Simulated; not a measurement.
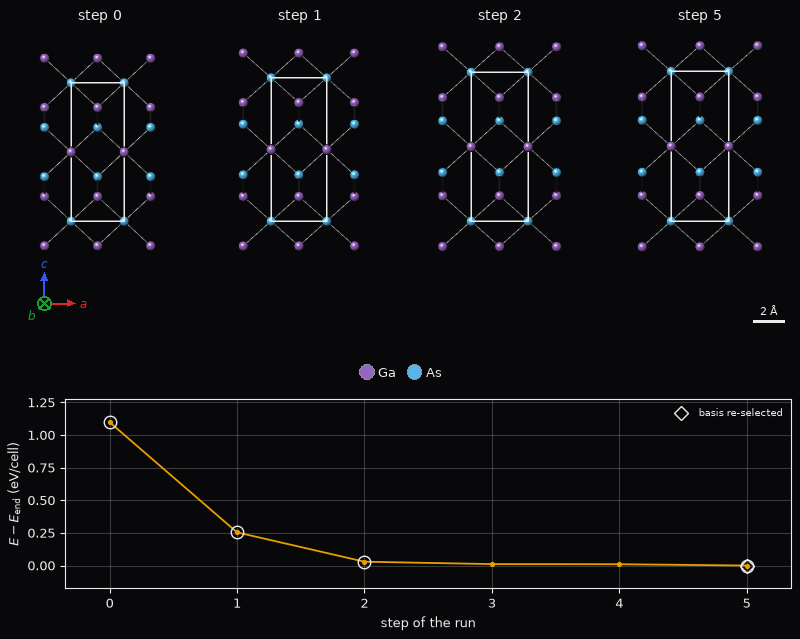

Frames of a relaxation of solid GaAs (a generated structure, set up in Pmmm) (coarse preliminary run), marked on the history of the run. Style: ball-and-stick. Shown: the cell of the calculation, along the b axis.

Level of theory: DFT PBE, scalar-relativistic, plane waves, PAW.

Input file:
```yaml
crystal:
  lattice:
    - [3.50171067, 0.0, 0.0]
    - [0.0, 3.95262127, 0.0]
    - [0.0, 0.0, 9.13259032]
  atoms:
    - { symbol: Ga, position: [0.5, 0.5, 0.17804846] }
    - { symbol: Ga, position: [0.5, 0.5, 0.82195154] }
    - { symbol: Ga, position: [0.0, 0.0, 0.5] }
    - { symbol: As, position: [0.5, 0.0, 0.32195154] }
    - { symbol: As, position: [0.0, 0.5, 0.0] }
    - { symbol: As, position: [0.5, 0.0, 0.67804846] }
basis:
  ecutwfc: 420
kpoints:
  mp_grid: { grid: [6, 4, 2] }
hamiltonian:
  xc: pbe
scf:
  occupations: { method: gaussian, width: 0.1 }
  lower_state_search: "off"
output:
  forces: true
  stress: true
  eigenvalues: true
relax:
  adjacent_minimum: "off"
  f_tol: 0.04
  max_steps: 70
  cell: { stress_tol: 0.4 }
```

Launched with:
```bash
dft run input.yaml --threads 1 --pin off --max-ram 2560MiB --backend cpu --events-out ev --progress --plain --runs-dir out
```

### What happens along the run?

The largest moves relative to the cell, 0.067 Å, are those of Ga1 and Ga2. Ga1 goes along −c. Largest moves by element: Ga 0.067 Å, As 0.049 Å. Cell: a 3.502 → 3.813 Å (+8.9 %), b 3.953 → 3.934 Å (−0.5 %), c 9.133 → 9.890 Å (+8.3 %). Volume +17.4 %. Near-neighbour distances that change, for instance: Ga3–As4 2.389 → 2.562 Å, Ga1–As5 2.389 → 2.550 Å, Ga1–As4 2.373 → 2.498 Å. Bond angles that change, for instance: As6–Ga2–As6 112.8° → 103.9°, Ga2–As6–Ga2 112.8° → 103.9°, Ga1–As5–Ga1 94.2° → 96.8°. The space group stays Pmmm (No. 47). After 4 accepted moves (5 points after the start) the energy has fallen by 1.098 eV per cell of the calculation. Largest force component: 0.26 eV/Å at the start, 0.024 eV/Å at the end. Pressure: 13.81 GPa at the start and 0.12 GPa at the end. At 1 point the geometry stayed and the basis and grid were re-selected for the new cell (energy shift of 10.2 meV per cell of the calculation at most each time). Energy changes below include the shifts from bases selected anew. From step 0 to 1: Ga atoms move most (0.05 Å), volume +9.0 %, energy −0.844 eV per cell of the calculation. From step 1 to 2: As atoms move most (0.03 Å), volume +5.0 %, energy −0.225 eV per cell of the calculation. From step 2 to 5: volume +2.6 %, energy −29.5 meV per cell of the calculation.

```json
{"step": "0", "E − E(0), meV/atom": "0.00", "largest force component, eV/Å": "0.2579", "pressure, GPa": "13.81", "volume, Å³/atom": "21.067", "note": ""}
{"step": "1", "E − E(0), meV/atom": "-140.70", "largest force component, eV/Å": "0.0477", "pressure, GPa": "5.18", "volume, Å³/atom": "22.955", "note": ""}
{"step": "2", "E − E(0), meV/atom": "-178.17", "largest force component, eV/Å": "0.1248", "pressure, GPa": "1.42", "volume, Å³/atom": "24.103", "note": ""}
{"step": "3", "E − E(0), meV/atom": "-181.27", "largest force component, eV/Å": "0.0760", "pressure, GPa": "0.15", "volume, Å³/atom": "24.642", "note": ""}
{"step": "4", "E − E(0), meV/atom": "-181.39", "largest force component, eV/Å": "0.0252", "pressure, GPa": "0.02", "volume, Å³/atom": "24.730", "note": ""}
{"step": "5", "E − E(0), meV/atom": "-183.08", "largest force component, eV/Å": "0.0236", "pressure, GPa": "0.12", "volume, Å³/atom": "24.730", "note": "same geometry, new basis"}
```

Limits of the set-up: the k-point mesh may be coarse for a cell with partly filled bands.

Run time: the PBE cell relaxation behind this (6 atoms in its input) took 68 s (wall time) on one thread of Arm Neoverse V1, with a peak memory of 0.47 GiB. The host was shared with other jobs. The program was a development build.
